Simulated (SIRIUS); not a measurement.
# Energy of Al along an even scaling of the cell

System: Al (P-3m1, 5 atoms in the cell).
Method: Kohn-Sham DFT of a periodic cell, PBE, dojo-sr-pbe-0.4.1-standard, no spin polarisation (SIRIUS 7.10.0).

The 7 runs differ only in the geometry, by an even scaling of the cell at fixed fractional positions. The structure was built on a prototype by a generator; it need not be a known phase.

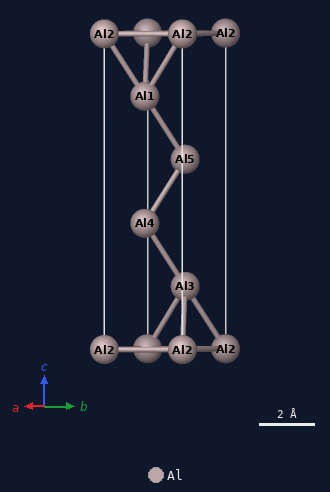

Figure 1. The structure of run 4 (ball-and-stick view of the cell of the calculation, seen at an oblique angle; atoms are numbered from 1 in the order of the input). An atom can appear more than once, as a periodic image.

**Input of run 4**
```
{
  "control": {
    "processing_unit": "cpu",
    "verbosity": 2,
    "num_bands_to_print": 14,
    "print_forces": true,
    "print_stress": true
  },
  "parameters": {
    "electronic_structure_method": "pseudopotential",
    "xc_functionals": ["XC_GGA_X_PBE", "XC_GGA_C_PBE"],
    "gk_cutoff": 6.4,
    "pw_cutoff": 12.8,
    "ngridk": [11, 11, 3],
    "shiftk": [0, 0, 0],
    "smearing": "fermi_dirac",
    "smearing_width": 0.0018374661,
    "num_bands": 14,
    "num_mag_dims": 0,
    "num_dft_iter": 100,
    "energy_tol": 1e-08,
    "density_tol": 1e-06
  },
  "iterative_solver": {
    "type": "davidson",
    "min_tolerance": 1e-09,
    "tolerance_scale": [0.1, 0.25]
  },
  "mixer": {
    "type": "anderson",
    "beta": 0.7,
    "max_history": 8
  },
  "settings": {
    "tol_ne": 1e-10,
    "pseudo_grid_cutoff": 6.5
  },
  "unit_cell": {
    "lattice_vectors": [
      [1.0, 0.0, 0.0],
      [-0.5, 0.866024658679, 0.0],
      [0.0, 0.0, 4.040592783505]
    ],
    "lattice_vectors_scale": 5.425781649,
    "atom_coordinate_units": "lattice",
    "atom_types": ["Al"],
    "atom_files": {
      "Al": "Al.json"
    },
    "atoms": {
      "Al": [
        [0.66667, 0.33333, 0.80134],
        [0.0, 0.0, 0.0],
        [0.33333, 0.66667, 0.19866],
        [0.66667, 0.33333, 0.39888],
        [0.33333, 0.66667, 0.60112]
      ]
    }
  }
}
```

Command:
```bash
upf_to_json Al.upf
OMP_NUM_THREADS=1 sirius.scf --input=sirius.json --output=out.json --task=0
```

Lattice vectors (Å) and fractional positions of run 4:
```
   2.871200    0.000000    0.000000
  -1.435600    2.486530    0.000000
   0.000000    0.000000   11.601350
Al  0.666670  0.333330  0.801340
Al  0.000000  0.000000  0.000000
Al  0.333330  0.666670  0.198660
Al  0.666670  0.333330  0.398880
Al  0.333330  0.666670  0.601120
```

Run 3 has the same physical settings and fractional positions; its lattice vectors (Å) are:
```
   2.851930    0.000000    0.000000
  -1.425965    2.469841    0.000000
   0.000000    0.000000   11.523486
```

**Results, with one run withheld**

```tsv
run	volume per atom (Å³)	free energy per atom, from the lowest run given (meV)	pressure (GPa)
1	15.571	14.46	5.21
2	15.903	5.81	3.18
3	16.234	?	?
4	16.565	0.00	−0.25
5	16.896	2.04	−1.70
6	17.228	6.89	−2.99
7	17.559	14.26	−4.13
```

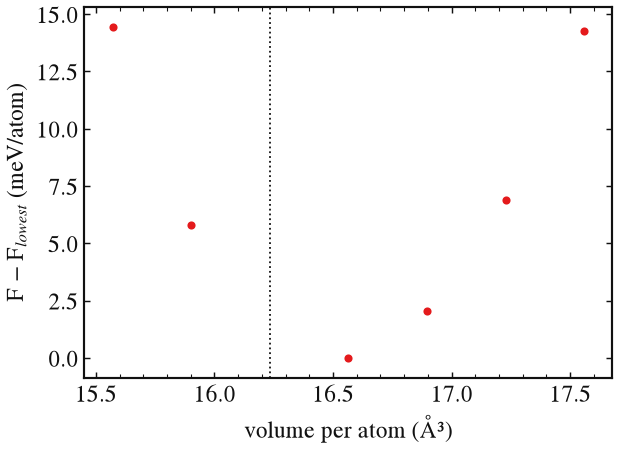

Figure 2. Free energy per atom of the runs given; the dotted line marks run 3.

Estimate the energy of run 3 from the others.

A cubic polynomial in V^(−2/3) (the Birch–Murnaghan form), fitted to the 6 runs given, misses them by at most 0.01 meV per atom. With x = V^(−2/3) − 0.15370 Å⁻², it reads F = 0.068145 − 388.16 x + 3.7659e+05 x² + 7.7445e+05 x³ (meV per atom). At run 3 it gives 1.14 meV per atom, and the run itself gives 1.13. The slope of the fit gives a pressure −dF/dV of 1.37 GPa there, and the run prints 1.37 GPa. The fit has its minimum at 16.512 Å³ per atom, where V d²F/dV² gives 77.5 GPa. Cell shape and fractional positions are held, so this is the stiffness under even scaling; the relaxed bulk modulus wasn't computed.

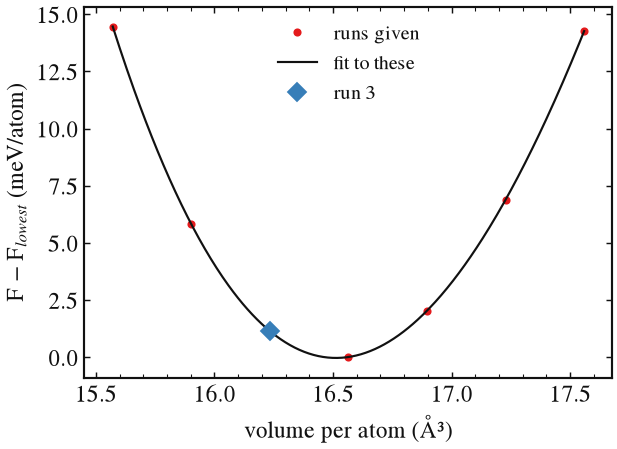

Figure 3. The fit and the withheld run.

**Some lines of the output (run 3)**
```
[...]
[find] Total energy                   :     -11.58531570 (Ha),     -23.17063140 (Ry)
[find] Free energy (E-TS)             :     -11.58598957 (Ha),     -23.17197914 (Ry)
[find] Efermi                         :       0.29900953
[find] Total energy                   :     -11.58531637 (Ha),     -23.17063274 (Ry)
[find] Free energy (E-TS)             :     -11.58599002 (Ha),     -23.17198004 (Ry)
[find] Efermi                         :       0.29900889
[find] Total energy                   :     -11.58531656 (Ha),     -23.17063312 (Ry)
[find] Free energy (E-TS)             :     -11.58599015 (Ha),     -23.17198029 (Ry)
[find] Efermi                         :       0.29900870
[find] Total energy                   :     -11.58531661 (Ha),     -23.17063322 (Ry)
[find] Free energy (E-TS)             :     -11.58599019 (Ha),     -23.17198038 (Ry)
[find] Efermi                         :       0.29900865
[find] Free energy (E-TS)             :     -11.58599020 (Ha),     -23.17198040 (Ry)
[find] Efermi                         :       0.29900867
```

Run times: 7 timed runs behind this (PBE single point; inputs of 5 atoms) took 3.2 to 3.6 min of wall time each (median 3.3 min), on one thread of Arm Neoverse V2. The hosts were shared with other jobs, which can slow a run.
